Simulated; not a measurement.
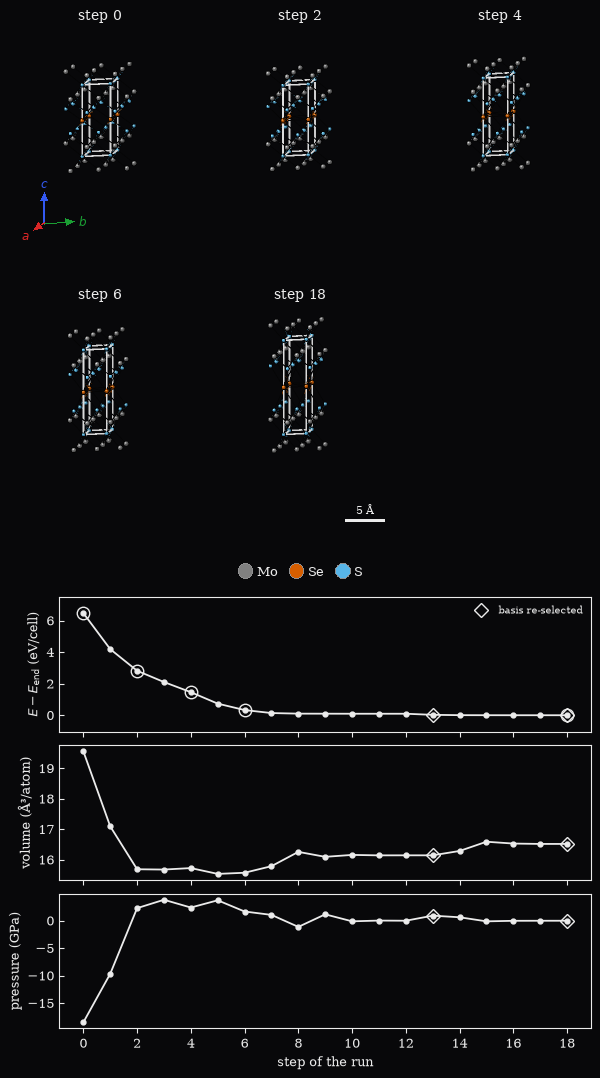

Frames of a relaxation of a crystal of Mo$_{2}$SeS$_{3}$ (built on the Sn2GeTe3-164 type type), marked on the history of the run. A ball-and-stick model of the cell of the calculation, seen slightly off an axis.

These are results of DFT, PBEsol, plane waves, PAW, not measurements.

Input
```yaml
crystal:
  lattice:
    - [3.79394954, 0.0, 0.0]
    - [-1.89697477, 3.28565668, 0.0]
    - [0.0, 0.0, 9.41427816]
  atoms:
    - { symbol: Mo, position: [0.33333333, 0.66666667, 0.827135] }
    - { symbol: Mo, position: [0.66666667, 0.33333333, 0.172865] }
    - { symbol: Se, position: [0.0, 0.0, 0.5] }
    - { symbol: S, position: [0.33333333, 0.66666667, 0.348092] }
    - { symbol: S, position: [0.66666667, 0.33333333, 0.651908] }
    - { symbol: S, position: [0.0, 0.0, 0.0] }
kpoints:
  mp_grid: { grid: [6, 6, 2] }
hamiltonian:
  xc: pbesol
scf:
  occupations: { method: fermi_dirac, width: 0.03 }
relax:
  f_tol: 0.01
  cell: {}
  max_steps: 120
```

Launched with:
```bash
dft run input.yaml --threads 2 --pin off --max-ram 2211MiB --backend cpu --events-out ev --progress --plain --runs-dir out
```

> Describe the path.

The energy falls by 6.474 eV per cell of the calculation in 16 accepted moves (18 points after the start). Largest force component: 2.3 eV/Å at the start, 0.0025 eV/Å at the end. The pressure goes from −18.50 to −0.01 GPa. At 2 points the geometry stayed and the basis and grid were re-selected for the new cell (energy shift of 69.1 meV per cell of the calculation at most each time). The largest moves relative to the cell, 0.88 Å, are those of S4 and S5. S4 goes along −c. Largest moves by element: S 0.88 Å, Mo 0.27 Å. Se stays in place. Cell: a = b 3.794 → 3.042 Å (−19.8 %), c 9.414 → 12.362 Å (+31.3 %). Volume −15.6 %. Among the contacts that change: Mo1–Mo1 3.794 → 3.042 Å, Se3–Se3 3.794 → 3.042 Å, Se3–S4 2.616 → 3.269 Å, Mo1–S5 2.742 → 2.344 Å. Among the angles between lasting bonds that change: Mo1–S6–Mo1 88.1° → 72.7°, Mo1–S6–Mo2 91.9° → 107.3°, S6–Mo1–S6 88.1° → 72.7°. The space group stays P-3m1 (No. 164). Cost: 31 s on 2 threads of Arm Neoverse V2 (shared host), peak memory 0.43 GiB. Energy changes below include the shifts from bases selected anew. From step 0 to 2: S atoms move most (0.35 Å), volume −19.8 %, energy −3.654 eV per cell of the calculation. From step 2 to 4: S atoms move most (0.12 Å), volume +0.2 %, energy −1.358 eV per cell of the calculation. From step 4 to 6: Mo atoms move most (0.09 Å), volume −1.0 %, energy −1.133 eV per cell of the calculation. From step 6 to 18: S atoms move most (0.26 Å), volume +6.1 %, energy −0.328 eV per cell of the calculation.
